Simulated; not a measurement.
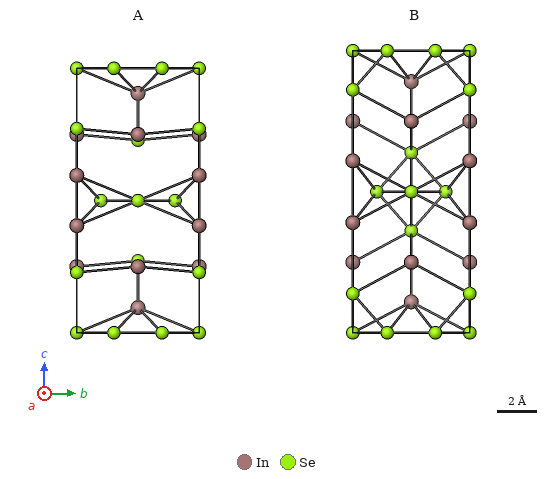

Two geometries of a crystal of In₂Se₃ (built on the K2Ga3-139 type type), drawn at one scale. One is the start of a relaxation, the other its converged end. A ball-and-stick model of the conventional cell (2 times the calculation's cell), seen along the a axis. Lengths and directions refer to the drawn axes.

Theory: DFT, PBEsol, plane waves, PAW. Set-up: plane-wave cutoff 420 eV; k-point mesh 6 × 6 × 6; occupations fermi dirac; smearing width 0.03 eV; no spin polarisation; cell and atoms relaxed; force threshold 0.01 eV/Å; at most 120 steps.

Question: Which one is relaxed?

Answer: Structure A is the relaxed one. The largest moves relative to the cell, 1.23 Å, are those of Se atoms. By element the largest moves are Se 1.23 Å, In 0.20 Å. Cell: a = b 6.074 → 6.354 Å (+4.6 %), c 14.643 → 13.729 Å (−6.2 %). Volume +2.6 %. Among the contacts that change: In–Se 3.690 → 2.426 Å, Se–Se 2.705 → 3.679 Å, In–In 3.205 → 2.609 Å, In–Se 3.448 → 3.191 Å. Near contacts open: Se–Se (2.70 → 3.68 Å). The space group stays I4/mmm (No. 139). Over 10 accepted moves (12 points after the start) the energy falls by 371 meV per atom. The largest force component goes from 2.7 to 0.0091 eV/Å. The pressure goes from 3.46 to −0.02 GPa. The line search rejected the trial step at point 8 of the run, counted from 0. The SCF was repeated once at an unchanged geometry on a basis and grid sized afresh for the cell, which shifted the energy by 0.1 meV per atom at most.

Timing: the PBEsol relaxation behind this (10 atoms in its input) needed 4.1 min on 4 threads of AMD EPYC (Zen 3), with a peak memory of 1.3 GiB. Command: `dft run input.yaml --threads 4 --pin off --max-ram 4608MiB --backend cpu --events-out ev --progress --plain --runs-dir out`. The host was shared, and the program was a development build.
